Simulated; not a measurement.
Run report: Co, geometry relaxation

System: Co (1 atom in the cell).
Method: DFT PBE, scalar-relativistic, plane waves, PAW, no spin polarisation.

The structure was made by a generator, so it may or may not be a known phase. Figures and captions count atoms from 1; the log counts them from 0 in places.

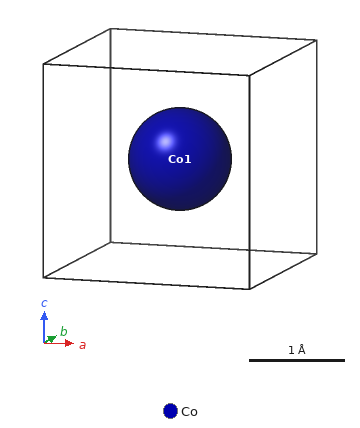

The starting structure (ball-and-stick view of the cell of the calculation, seen slightly off an axis; atoms are numbered from 1 in the order of the input). An atom can appear more than once, as a periodic image. Near neighbours in the periodic cell (some may lie outside the picture): Co has 6 Co at 2.28 Å.

**Input file**
```yaml
crystal:
  lattice:
    - [2.2841316747, 0.0, 0.0]
    - [0.0, 2.2841316747, 0.0]
    - [0.0, 0.0, 2.2841316747]
  atoms:
    - { symbol: Co, position: [0.5, 0.5, 0.5] }
basis:
  ecutwfc: 420
kpoints:
  mp_grid: { grid: [24, 24, 24] }
hamiltonian:
  xc: pbe
scf:
  occupations: { method: gaussian, width: 0.1 }
output:
  forces: true
  stress: true
  eigenvalues: true
relax:
  adjacent_minimum: "off"
  f_tol: 0.01
  max_steps: 80
  cell: { stress_tol: 0.05 }
```

Run on 1 thread of Intel Xeon @ 2.50GHz (Skylake/Cascade Lake), 189 GiB of memory available, shared host.

Launched with:
```bash
dft run input.yaml --threads 1 --pin off --max-ram 2560MiB --backend cpu --events-out ev --progress --plain --runs-dir out
```

**What the program printed**
```
Engine: dft, x86_64-unknown-linux-gnu
Pseudopotentials: kind: paw
Pseudopotential: Co, paw, valence charge 17, recommended cutoff 420 eV (normal), Co.paw
Functional definition: PBE
  parameter kappa = 0.804
  parameter beta = 0.06672455060314922
  exchange = pbe_x(kappa = kappa, mu = beta*pi^2/3)
  correlation = pbe_c(beta = beta)
Crystal: 1 atoms, lattice volume = 11.917 Å³
Basis set: ecut = 420 eV, 251 PW (Γ), exchange–correlation on 32×32×32 points (8 copies of the dense FFT grid, shifted against one another)
Bands: 13, of which v1, the nominal top of the filled ones, is band 9 counted from 1 (8 counted from 0)
Symmetry: 48 space group operations
Space group: Pm-3m (ITA 221), of the structure as read, at distance tolerance 2.3e-5 Å
k-points: 455 of 13824
Non-local potential: Co, projectors of the file, l = 0: 3, l = 1: 2, l = 2: 3, l = 3: 1
PAW form: soft (Blöchl's): semilocal exchange-correlation on the pseudo side does not see the compensation charge
PAW one-centre angular grid: Co, 590 points (default); XC on 64 Gauss nodes
Initial density: superposition of atomic densities (neutral atoms: chi_scale 0, normalization atom), corrected by the library's trained network
Initial wavefunctions: pseudopotential atomic-orbital guess
Functional: x = pbe(κ = 0.804, μ = 0.2195149727645171), c = pbe(β = 0.06672455060314922)
SCF iter   1: F=—  HF=-5125.104412 eV  |F-HF|=—  |Δ(HF+E_count)|=         —  Δρ=6.72e-3  dr2=3.12e-3  ethr=1.77e-3  ⟨swp⟩=5.1  Hψ=29934  notcnv=0
preconditioner: auto → none  [metal: Δε(μ)=0.004 eV  Ē_g=12.588 eV  σ=0.100 eV  W_gap=0.02  n_scr=6 (ndim 8)  ℏωp=32.3 eV  f_vac=0.000  D(μ)=2.85/eV (n_scr^D=56)  sad-step TF]
SCF iter   2: F=—  HF=-5125.104048 eV  |F-HF|=—  |Δ(HF+E_count)|=   3.64e-4  Δρ=3.11e-3  dr2=7.44e-4  ethr=1.84e-5  ⟨swp⟩=1.4  Hψ=10319  notcnv=0
SCF iter   3: F=—  HF=-5125.103925 eV  |F-HF|=—  |Δ(HF+E_count)|=   1.23e-4  Δρ=3.56e-4  dr2=1.18e-5  ethr=4.38e-6  ⟨swp⟩=1.8  Hψ=7273  notcnv=0
SCF iter   4: F=—  HF=-5125.103888 eV  |F-HF|=—  |Δ(HF+E_count)|=   3.75e-5  Δρ=3.87e-5  dr2=6.26e-8  ethr=6.96e-8  ⟨swp⟩=2.2  Hψ=7511  notcnv=0
iter 5 did not close the SCF: its close was put off for the readings that it lacked (scf_convergence_deferred on its scf_iter line)
SCF iter   5: F=-5125.103888 eV  HF=-5125.103888 eV  |F-HF|=7.28e-11  |Δ(HF+E_count)|=   7.92e-9  Δρ=1.58e-6  dr2=1.11e-10  ethr=3.68e-10  ⟨swp⟩=2.2  Hψ=8104  notcnv=0
SCF iter   6: F=-5125.103888 eV  HF=-5125.103888 eV  |F-HF|=2.73e-12  |Δ(HF+E_count)|=  1.14e-10  Δρ=2.26e-7  dr2=1.50e-12  ethr=1.00e-12  ⟨swp⟩=1.9  Hψ=18284  notcnv=0
SCF 1 converged in 6 iterations: F = -5125.103888 eV  dr2 = 1.50e-12
  greatest PAW one-centre occupation: 1.000 electrons in one spin orbital (limit 2), on the Co atom at site 0 (counted from 0), in its partial waves of l = 1
relax step   1: F+E_penalty+E_count = -5125.10388794 eV  Δ(F+E_penalty+E_count) = +0.000e0 eV  max|allowed force component| = 0.000e0 eV/Å  Δτ_max = 0.0000 Å  P = -0.534 GPa  Ω = 11.917 Å³  (6 SCF iters, dr2 threshold 1.00e-7 eV, accepted)
Crystal: 1 atoms, lattice volume = 11.899 Å³
Initial density: handed on by an earlier stage of this run
Initial wavefunctions: those handed on with the density
iter 1 solved again at ethr=8.38e-9 eV; its pass at ethr=3.10e-3 eV (dr2=1.42e-6 eV) is discarded
SCF iter   1: F=—  HF=-5125.103983 eV  |F-HF|=—  |Δ(HF+E_count)|=         —  Δρ=1.68e-4  dr2=2.02e-6  ethr=8.38e-9  ⟨swp⟩=2.0  Hψ=38151  notcnv=0
preconditioner: auto → none  [metal: Δε(μ)=0.006 eV  Ē_g=12.622 eV  σ=0.100 eV  W_gap=0.03  n_scr=6 (ndim 8)  ℏωp=32.3 eV  f_vac=0.000  D(μ)=2.85/eV (n_scr^D=56)]
iter 2 did not close the SCF: its close was put off for the readings that it lacked (scf_convergence_deferred on its scf_iter line)
SCF iter   2: F=-5125.103947 eV  HF=-5125.103947 eV  |F-HF|=8.86e-9  |Δ(HF+E_count)|=   3.57e-5  Δρ=2.74e-5  dr2=4.11e-8  ethr=8.38e-9  ⟨swp⟩=2.5  Hψ=8648  notcnv=0
iter 3 did not close the SCF: its close was put off for the readings that it lacked (scf_convergence_deferred on its scf_iter line)
SCF iter   3: F=-5125.103947 eV  HF=-5125.103947 eV  |F-HF|=5.44e-9  |Δ(HF+E_count)|=   9.94e-9  Δρ=9.43e-6  dr2=3.07e-9  ethr=2.42e-10  ⟨swp⟩=2.0  Hψ=7838  notcnv=0
iter 4 did not close the SCF: its close was put off for the readings that it lacked (scf_convergence_deferred on its scf_iter line)
SCF iter   4: F=-5125.103947 eV  HF=-5125.103947 eV  |F-HF|=7.38e-10  |Δ(HF+E_count)|=   7.50e-9  Δρ=4.14e-6  dr2=1.08e-9  ethr=1.80e-11  ⟨swp⟩=2.0  Hψ=9802  notcnv=0
iter 5 did not close the SCF: its close was put off for the readings that it lacked (scf_convergence_deferred on its scf_iter line)
SCF iter   5: F=-5125.103947 eV  HF=-5125.103947 eV  |F-HF|=9.09e-13  |Δ(HF+E_count)|=  1.86e-10  Δρ=9.61e-8  dr2=4.89e-13  ethr=6.34e-12  ⟨swp⟩=2.0  Hψ=7385  notcnv=0
SCF iter   6: F=-5125.103947 eV  HF=-5125.103947 eV  |F-HF|=9.09e-13  |Δ(HF+E_count)|=  1.82e-12  Δρ=4.32e-8  dr2=5.79e-14  ethr=1.00e-12  ⟨swp⟩=1.0  Hψ=13680  notcnv=0
SCF 2 converged in 6 iterations: F = -5125.103947 eV  dr2 = 5.79e-14
relax step   2: F+E_penalty+E_count = -5125.10394731 eV  Δ(F+E_penalty+E_count) = -5.937e-5 eV  max|allowed force component| = 0.000e0 eV/Å  Δτ_max = 0.0000 Å  P = -0.258 GPa  Ω = 11.899 Å³  energy of the carried Pulay correction = +1.512e-5 eV  (6 SCF iters, dr2 threshold 1.00e-7 eV, accepted)
Crystal: 1 atoms, lattice volume = 11.882 Å³
iter 1 solved again at ethr=7.25e-9 eV; its pass at ethr=3.10e-3 eV (dr2=1.23e-6 eV) is discarded
SCF iter   1: F=—  HF=-5125.104010 eV  |F-HF|=—  |Δ(HF+E_count)|=         —  Δρ=1.57e-4  dr2=1.75e-6  ethr=7.25e-9  ⟨swp⟩=2.0  Hψ=38166  notcnv=0
preconditioner: auto → none  [metal: Δε(μ)=0.005 eV  Ē_g=12.636 eV  σ=0.100 eV  W_gap=0.03  n_scr=6 (ndim 8)  ℏωp=32.3 eV  f_vac=0.000  D(μ)=2.84/eV (n_scr^D=56)]
iter 2 did not close the SCF: its close was put off for the readings that it lacked (scf_convergence_deferred on its scf_iter line)
SCF iter   2: F=-5125.103975 eV  HF=-5125.103975 eV  |F-HF|=6.33e-9  |Δ(HF+E_count)|=   3.49e-5  Δρ=2.55e-5  dr2=3.52e-8  ethr=7.25e-9  ⟨swp⟩=2.5  Hψ=8655  notcnv=0
iter 3 did not close the SCF: its close was put off for the readings that it lacked (scf_convergence_deferred on its scf_iter line)
SCF iter   3: F=-5125.103975 eV  HF=-5125.103975 eV  |F-HF|=4.88e-9  |Δ(HF+E_count)|=   9.63e-9  Δρ=8.92e-6  dr2=2.70e-9  ethr=2.07e-10  ⟨swp⟩=2.0  Hψ=7832  notcnv=0
iter 4 did not close the SCF: its close was put off for the readings that it lacked (scf_convergence_deferred on its scf_iter line)
SCF iter   4: F=-5125.103975 eV  HF=-5125.103975 eV  |F-HF|=6.69e-10  |Δ(HF+E_count)|=   6.73e-9  Δρ=3.88e-6  dr2=9.48e-10  ethr=1.59e-11  ⟨swp⟩=2.0  Hψ=9801  notcnv=0
iter 5 did not close the SCF: its close was put off for the readings that it lacked (scf_convergence_deferred on its scf_iter line)
SCF iter   5: F=-5125.103975 eV  HF=-5125.103975 eV  |F-HF|=1.82e-12  |Δ(HF+E_count)|=  1.71e-10  Δρ=9.38e-8  dr2=4.55e-13  ethr=5.57e-12  ⟨swp⟩=2.0  Hψ=7431  notcnv=0
SCF iter   6: F=-5125.103975 eV  HF=-5125.103975 eV  |F-HF|=9.09e-13  |Δ(HF+E_count)|=  1.82e-12  Δρ=4.09e-8  dr2=5.29e-14  ethr=1.00e-12  ⟨swp⟩=1.0  Hψ=13680  notcnv=0
SCF 3 converged in 6 iterations: F = -5125.103975 eV  dr2 = 5.29e-14
relax step   3: F+E_penalty+E_count = -5125.10397485 eV  Δ(F+E_penalty+E_count) = -2.754e-5 eV  max|allowed force component| = 0.000e0 eV/Å  Δτ_max = 0.0000 Å  P = +0.001 GPa  Ω = 11.882 Å³  energy of the carried Pulay correction = +2.926e-5 eV  (6 SCF iters, dr2 threshold 1.00e-7 eV, accepted)
Initial wavefunctions: pseudopotential atomic-orbital guess (no wavefunctions were taken with the density)
iter 1 solved again at ethr=3.55e-9 eV; its pass at ethr=3.10e-3 eV (dr2=6.03e-7 eV) is discarded
SCF iter   1: F=—  HF=-5125.103982 eV  |F-HF|=—  |Δ(HF+E_count)|=         —  Δρ=1.76e-5  dr2=4.49e-9  ethr=3.55e-9  ⟨swp⟩=3.2  Hψ=48833  notcnv=0
SCF iter   2: F=—  HF=-5125.103947 eV  |F-HF|=—  |Δ(HF+E_count)|=   3.46e-5  Δρ=9.19e-6  dr2=1.56e-9  ethr=2.64e-11  ⟨swp⟩=2.1  Hψ=9627  notcnv=0
SCF iter   3: F=—  HF=-5125.103947 eV  |F-HF|=—  |Δ(HF+E_count)|=  8.46e-11  Δρ=2.57e-6  dr2=3.95e-10  ethr=9.17e-12  ⟨swp⟩=2.0  Hψ=6427  notcnv=0
SCF iter   4: F=—  HF=-5125.103947 eV  |F-HF|=—  |Δ(HF+E_count)|=  7.19e-11  Δρ=4.81e-7  dr2=1.30e-11  ethr=2.32e-12  ⟨swp⟩=2.2  Hψ=7274  notcnv=0
iter 5 did not close the SCF: its close was put off for the readings that it lacked (scf_convergence_deferred on its scf_iter line)
SCF iter   5: F=-5125.103947 eV  HF=-5125.103947 eV  |F-HF|=3.64e-12  |Δ(HF+E_count)|=  9.09e-13  Δρ=1.54e-7  dr2=1.24e-12  ethr=1.00e-12  ⟨swp⟩=1.0  Hψ=5915  notcnv=0
iter 6 did not close the SCF: its close was put off for the readings that it lacked (scf_convergence_deferred on its scf_iter line)
SCF iter   6: F=-5125.103947 eV  HF=-5125.103947 eV  |F-HF|=9.09e-13  |Δ(HF+E_count)|=  2.73e-12  Δρ=2.21e-8  dr2=3.41e-14  ethr=1.00e-12  ⟨swp⟩=1.0  Hψ=5915  notcnv=0
iter 7 did not close the SCF: its close was put off for the readings that it lacked (scf_convergence_deferred on its scf_iter line)
SCF iter   7: F=-5125.103947 eV  HF=-5125.103947 eV  |F-HF|=9.09e-13  |Δ(HF+E_count)|=  9.09e-13  Δρ=4.42e-9  dr2=7.30e-16  ethr=1.00e-12  ⟨swp⟩=1.0  Hψ=5915  notcnv=0
iter 8 did not close the SCF: its close was put off for the readings that it lacked (scf_convergence_deferred on its scf_iter line)
SCF iter   8: F=-5125.103947 eV  HF=-5125.103947 eV  |F-HF|=9.09e-13  |Δ(HF+E_count)|=  9.09e-13  Δρ=1.42e-9  dr2=1.27e-16  ethr=1.00e-12  ⟨swp⟩=1.0  Hψ=5915  notcnv=0
SCF iter   9: F=-5125.103947 eV  HF=-5125.103947 eV  |F-HF|=1.82e-12  |Δ(HF+E_count)|=  1.82e-12  Δρ=6.86e-11  dr2=7.52e-20  ethr=1.00e-12  ⟨swp⟩=1.9  Hψ=15410  notcnv=0
SCF 4 converged in 9 iterations: F = -5125.103947 eV  dr2 = 7.52e-20
relax step   4: F+E_penalty+E_count = -5125.10394716 eV  Δ(F+E_penalty+E_count) = +2.769e-5 eV  max|allowed force component| = 0.000e0 eV/Å  Δτ_max = 0.0000 Å  P = -0.001 GPa  Ω = 11.882 Å³  stress off target by 1.07e-3 GPa  SCF on the basis re-selected at this cell (its energy is not comparable with the rows above)  (9 SCF iters)
```

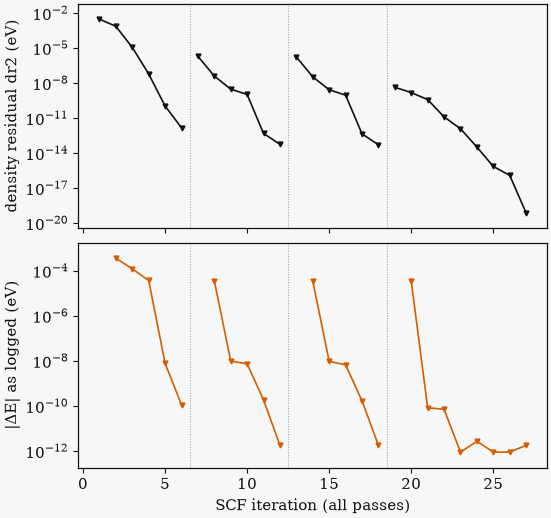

Convergence of the self-consistent field: density residual dr2 and size of the energy change against the SCF iteration. The dotted lines part the SCF passes of the relaxation: geometry steps, rejected trials and re-solves on a re-selected basis. The passes take 6, 6, 6 and 9 iterations.

```
basis re-selected at this cell: Δ(F+E_penalty+E_count) = +2.769e-5 eV, ΔP = -0.002 GPa vs the last step (what re-selecting the basis moved, of the pressure what is left beyond the Pulay correction that the steps carried, after the strain that the cell walked since its last selection, with what the two solves' SCF thresholds leave and, on support functions, any second-order correction that the steps lacked; it is no measure of the basis error at this ecutwfc). This SCF's stress stands 1.07e-3 GPa from its target on what of the cell is left free (relax.cell.stress_tol is 5.00e-2 GPa) and its largest allowed force component is 0.00e0 eV/Å (relax.f_tol is 1.00e-2 eV/Å): within both
SCF converged after 9 iterations
Free energy (F): -5125.103947 eV
Harris-Foulkes:  -5125.103947 eV  (|F-HF|=1.82e-12)
Internal energy: -5125.089733 eV  (E = F + TS)
E sigma→0 (E₀):  -5125.096840 eV
Entropy (-TS):   -0.014214 eV (-14.214 meV/atom)
Fermi energy:    16.665398 eV
--- Per-component energies (eV) ---
  E_band       = -274.381745
  E_kinetic    = 455.687462
  E_local      = -3060.360487  (includes V_loc(G=0)·N_el)
  E_nonlocal   = 457.372277
  E_hartree    = 1285.780467
  E_xc         = -158.469648
  E_vxc        = -204.469309  (∫ρ·V_xc dr)
  E_paw        = -1517.936136  (= ΣΔE_a)
  E_vpaw       = -494.172694  (= ΣTr[D̂ρ^β])
  E_aug_tail   = 0.000074  (compensation charges beyond the density's cutoff)
  E_ewald      = -2587.163741
  E_smearing   = -0.014214  (= −TS)
  E_closure    = -0.000000  (closes the sum)
  Σ components = -5125.103947   (vs F -5125.103947, Δ=0.00e0)
--- Forces (eV/Å), atoms counted from 1 ---
  atom   1  Co    -0.00000000     0.00000000     0.00000000
  max |Σ_I F_I| component: 2.95e-29 eV/Å
--- Stress (GPa, compression-positive) ---
       -0.001068      -0.000000       0.000000
       -0.000000      -0.001068       0.000000
        0.000000       0.000000      -0.001068
  P = ⅓ Tr σ = -0.0011 GPa (-0.011 kbar)
--- Band table (eV; the first three rows and the last of 455) ---
  k-point 0: bands = ["-78.2232", "-41.2819", "-41.2819", "-41.2819", "8.3628", "13.0533", "13.0533", "17.1674", "17.1674", "17.1674", "36.7707", "36.7707", "36.7707"]
  k-point 1: bands = ["-78.2222", "-41.2893", "-41.2813", "-41.2813", "8.4175", "13.0622", "13.0818", "17.1421", "17.1421", "17.1694", "36.0023", "36.8459", "36.8459"]
  k-point 2: bands = ["-78.2194", "-41.3107", "-41.2795", "-41.2795", "8.5801", "13.0884", "13.1663", "17.0685", "17.0685", "17.1753", "34.4426", "37.0694", "37.0694"]
  k-point 454: bands = ["-78.0589", "-41.6051", "-41.6051", "-41.6051", "13.4026", "13.4026", "13.4026", "18.1523", "18.1523", "29.3820", "29.3820", "29.3820", "30.0532"]
--- Relaxed structure (3 steps of the walk, 3 accepted, 1 SCFs on fresh bases) ---
  F+E_penalty+E_count = -5125.10394716 eV   max|allowed force component| = 0.000e0 eV/Å   (the final SCF, on the basis selected at the relaxed cell)
  cell:  # Å, volume = 11.8823 Å³
    - [2.2819209898406525, 2.0222264416065976e-33, 1.6049416203226965e-35]
    - [2.038275857809824e-33, 2.2819209898406525, -1.8055593228630336e-35]
    - [0.0, -1.8055593228630336e-35, 2.2819209898406525]
  atoms:
    - { symbol: Co, position: [0.5, 0.5, 0.5] }
```

**Trajectory as extended XYZ (Å, eV, eV/Å), 4 frames, from step=1 to step=4**
```
1
Lattice="2.2841 0.0000 0.0000 0.0000 2.2841 0.0000 0.0000 0.0000 2.2841" Properties=species:S:1:pos:R:3:forces:R:3 step=1 energy=-5125.10389 pressure_GPa=-0.53
Co    1.1421    1.1421    1.1421    0.0000   0.0000   0.0000
1
Lattice="2.2830 0.0000 0.0000 0.0000 2.2830 0.0000 0.0000 0.0000 2.2830" Properties=species:S:1:pos:R:3:forces:R:3 step=2 energy=-5125.10395 pressure_GPa=-0.26
Co    1.1415    1.1415    1.1415    0.0000   0.0000   0.0000
1
Lattice="2.2819 0.0000 0.0000 0.0000 2.2819 0.0000 0.0000 0.0000 2.2819" Properties=species:S:1:pos:R:3:forces:R:3 step=3 energy=-5125.10397 pressure_GPa=0.00
Co    1.1410    1.1410    1.1410    0.0000   0.0000   0.0000
1
Lattice="2.2819 0.0000 0.0000 0.0000 2.2819 0.0000 0.0000 0.0000 2.2819" Properties=species:S:1:pos:R:3:forces:R:3 step=4 energy=-5125.10395 pressure_GPa=-0.00
Co    1.1410    1.1410    1.1410    0.0000   0.0000   0.0000
```

**Summary**

| quantity | value |
| --- | --- |
| outcome | converged |
| space group (tolerance 0.01 Å) | Pm-3m (221) |
| electrons treated | 17 |
| free energy | −5125.1039 eV |
| Fermi energy | 16.665 eV |
| gap on the k-point mesh | none (metallic) |
| pressure | 0.00 GPa |
| final volume | 11.88 Å³ |
| largest force (length of the vector) at the end | under 0.001 eV/Å |
| final cell | a = 2.282 Å, b = 2.282 Å, c = 2.282 Å, α = 90.00°, β = 90.00°, γ = 90.00° |
| wall time | 38 s |
| peak memory | 0.4 GiB |

The run has no spin polarisation, so a magnetic state may lie lower.
